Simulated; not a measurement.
Consider BN.

The calculation's input:

```
crystal:
  lattice:
    - [-0.0232776792, 1.7225482609, 1.7225482609]
    - [1.7225482609, -0.0232776792, 1.7225482609]
    - [1.7225482609, 1.7225482609, -0.0232776792]
  atoms:
    - { symbol: B, position: [0.0, 0.0, 0.0] }
    - { symbol: "N", position: [0.5, 0.5, 0.5] }
kpoints:
  mp_grid: { grid: [8, 8, 8] }
  band_path:
    path:
      - [0.0, 0.0, 0.0]
      - [0.5, 0.0, 0.5]
      - [0.625, 0.25, 0.625]
      - [0.375, 0.375, 0.75]
      - [0.5, 0.5, 0.5]
      - [0.5, 0.25, 0.75]
      - [0.0, 0.165365, -0.165365]
      - [0.0, 0.5, 0.5]
    npoints: 1
hamiltonian:
  xc: hse06
scf:
  occupations: { method: fixed }
  n_extra_bands: 4
output:
  forces: true
  stress: true
  eigenvalues: true
  write_density: true
  write_potential: true
  elf: true
  volumetric_format: npy
```

Run with:

```sh
dft run input.yaml --threads 2 --pin off --max-ram 2211MiB --backend cpu --events-out ev --progress --plain --runs-dir out
```

Below, planes, directions and counts refer to the conventional cell (a = 2.47 Å, b = 2.47 Å, c = 5.93 Å, α = 90.00°, β = 90.00°, γ = 120.00°).

Space group R-3m; started from the rocksalt prototype, which need not be the ambient phase; changed on purpose from its base cell (shear 111 strain -2.0%).

Theory: DFT, HSE06, plane waves, PAW.

Predict the valence pseudo-density and electron localisation function between the atoms.

Answer. B–N (1.73 Å): the density is about 0.95 e/Å³ at the midpoint; the ELF peaks at about 0.85 between the atoms.

Does the calculation make it a metal, or give it a gap?

Answer. It is gapped, with a Kohn–Sham gap of 2.2 eV at the computed k-points (the band edges may lie off the mesh, which would make the gap smaller).

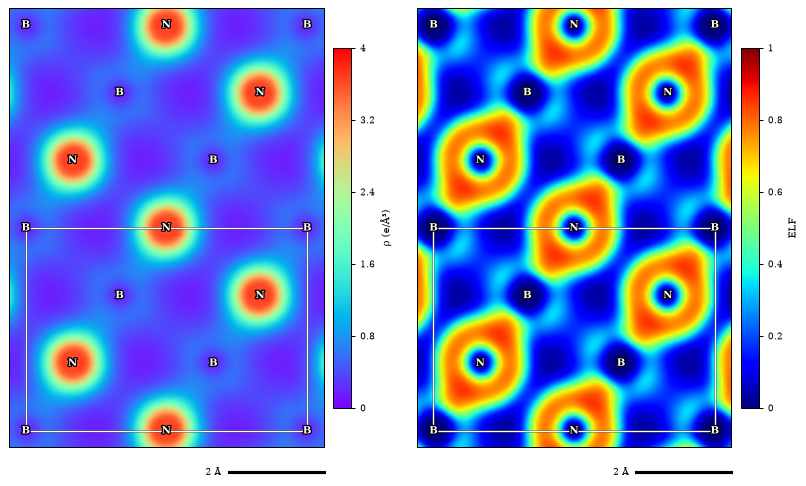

Computed valence pseudo-density and electron localisation function on the (110) plane of the conventional cell, in this order. 

Timing: the HSE06 single point behind this (2 atoms in its input) took 1.8 min of wall time on 2 threads (processor not recorded). The program was a development build.
